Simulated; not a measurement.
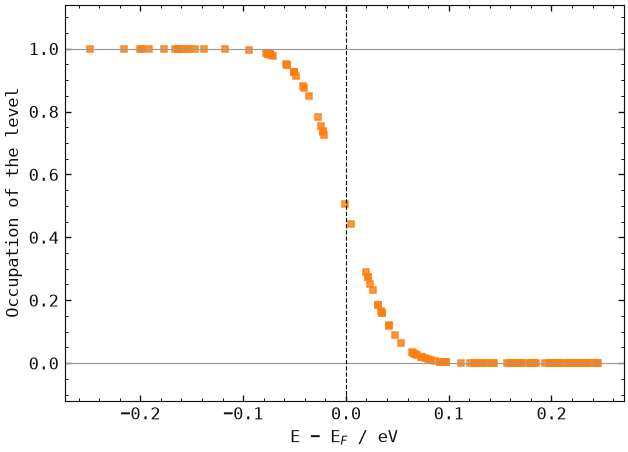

Occupations of the one-electron levels of the k mesh against their energy, from a run on CeRu2, space group Fd-3m (No. 227), 6 atoms in the cell, with the program.

**Which smearing scheme was used (Fermi-Dirac, Gaussian, Methfessel-Paxton or cold), and about what width?**

Gaussian smearing with a width of 0.05 eV. The occupations stay between 0 and 1 and die off fast, as an error function; the slope at the Fermi level is 1/(√π × width).

Run time: the run behind this (6 atoms in its input) took 2.5 min (wall time) on 4 threads of Arm Neoverse V2, with a peak memory of 1.1 GiB. The host was shared, so the time is rough. The program was a development build.
